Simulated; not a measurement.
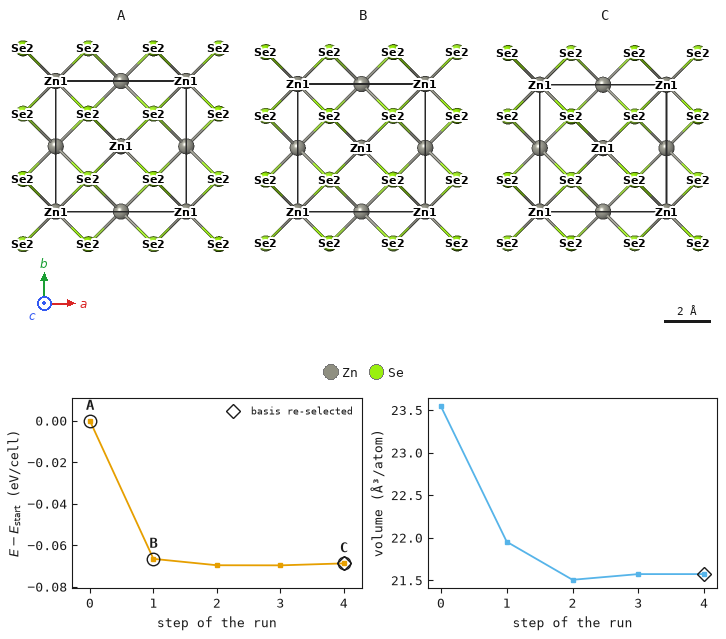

Frames of a relaxation of crystalline ZnSe (built on the zincblende type), marked on the history of the run. A ball-and-stick model of the conventional cell (4 times the calculation's cell), seen along the c axis. Lengths and directions refer to the drawn axes.

These are results of DFT, LDA, plane waves, PAW, not measurements.

Input
```yaml
crystal:
  lattice:
    - [0.0, 2.8661396047, 2.8661396047]
    - [2.8661396047, 0.0, 2.8661396047]
    - [2.8661396047, 2.8661396047, 0.0]
  atoms:
    - { symbol: Zn, position: [0.0, 0.0, 0.0] }
    - { symbol: Se, position: [0.25, 0.25, 0.25] }
kpoints:
  mp_grid: { grid: [8, 8, 8] }
hamiltonian:
  xc: lda
scf:
  occupations: { method: fermi_dirac, width: 0.02 }
relax:
  f_tol: 0.005
  cell: {}
```

Command:
```bash
dft run input.yaml --threads 4 --pin off --max-ram 7372MiB --backend cpu --events-out ev --progress --plain --runs-dir out
```

What happens along the run?

The atoms keep their places relative to the cell (all moves are under 0.005 Å). Cell: a = b = c 5.732 → 5.568 Å (−2.9 %). Volume −8.4 %. Among the contacts that change: Zn1–Se2 2.482 → 2.411 Å. The space group stays F-43m (No. 216). The energy falls by 68.7 meV per cell of the calculation in 3 accepted moves (4 points after the start). All forces vanish by symmetry, so only the cell relaxes. The pressure goes from −5.14 to −0.01 GPa. At 1 point the geometry stayed and the basis and grid were re-selected for the new cell (energy shift of 0.9 meV per cell of the calculation at most each time). Energy changes below include the shifts from bases selected anew. From step 0 to 1: volume −6.8 %, energy −66.5 meV per cell of the calculation. From step 1 to 4: volume −1.7 %, energy −2.2 meV per cell of the calculation.

| step | E − E(0), meV/atom | pressure, GPa | volume, Å³/atom | note |
| --- | --- | --- | --- | --- |
| 0 | 0.00 | -5.14 | 23.545 |  |
| 1 | -33.24 | -1.21 | 21.955 |  |
| 2 | -34.78 | 0.22 | 21.508 |  |
| 3 | -34.81 | -0.01 | 21.575 |  |
| 4 | -34.33 | -0.01 | 21.575 | same geometry, new basis |

The LDA relaxation behind this (2 atoms in its input) took 2.4 s (wall time) on 4 threads of AMD EPYC 9R14 (Zen 4), with a peak memory of 0.43 GiB. The host was shared, so the time is rough. The program was a development build.
